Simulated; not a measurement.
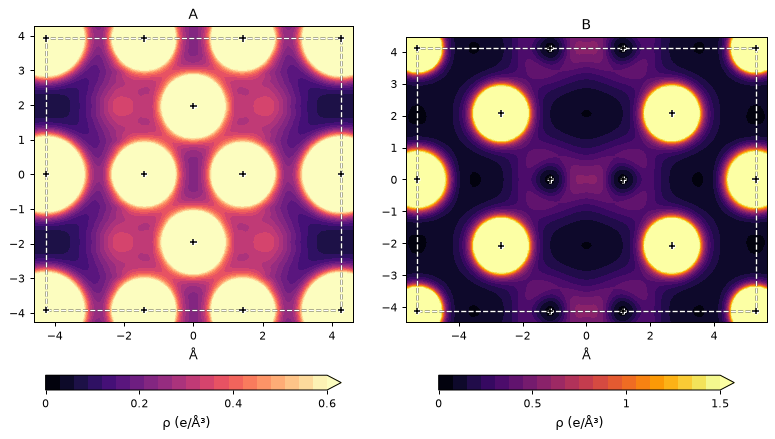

The valence charge density (pseudo) of 2 systems, each on a plane through atoms (crosses mark nuclei in the plane).

Theory: DFT PBEsol, scalar-relativistic, plane waves, PAW.

System 1: LaNi₅, the (11̄0) plane of the calculation cell. Space group P6/mmm; a generated structure, not necessarily the stable one; built by placing these elements on a known structure type; spin-polarised.

```
La Ni
1.0
     2.45793    4.25726   -3.92176
    -2.45793   -4.25726   -3.92176
    -7.37379    4.25726    0.00000
La Ni
4 20
Direct
  0.25000 0.75000 0.50000
  0.50000 0.50000 0.00000
  0.00000 0.00000 0.00000
  0.75000 0.25000 0.50000
  0.50000 0.50000 0.66667
  0.75000 0.25000 0.16667
  0.25000 0.75000 0.16667
  0.00000 0.00000 0.66667
  0.50000 0.50000 0.33333
  0.75000 0.25000 0.83333
  0.25000 0.75000 0.83333
  0.00000 0.00000 0.33333
  0.12500 0.37500 0.25000
  0.37500 0.12500 0.75000
  0.87500 0.62500 0.75000
  0.62500 0.87500 0.25000
  0.25000 0.25000 0.50000
  0.50000 0.00000 0.00000
  0.00000 0.50000 0.00000
  0.75000 0.75000 0.50000
  0.12500 0.37500 0.75000
  0.37500 0.12500 0.25000
  0.87500 0.62500 0.25000
  0.62500 0.87500 0.75000
```

System 2: Gd₃TiSi₈Ag₈ (cell with a defect), the (110) plane of the calculation cell. Spin-polarised.

**Match each panel to its system.**

Panel A is system 1, LaNi₅: the plane holds La and Ni. Ni–Ni (2.42 Å): ρ is about 0.37 e/Å³ halfway. Panel B is system 2, Gd₃TiSi₈Ag₈: the plane holds Ti, Gd, Ag and Si. Si–Si (2.29 Å): ρ is about 0.54 e/Å³ halfway.

Wall times: PBEsol relaxation (20 atoms), 15 s; PBEsol single point (24 atoms), 84 s. They ran on 8 threads of Arm Neoverse V2. Launch command: `dft run input.yaml --threads 8 --pin off --max-ram 14336MiB --backend cpu --events-out ev --progress --plain --runs-dir out`. The times give a sense of scale, and aren't a controlled comparison. The hosts were shared with other jobs. The program was a development build.
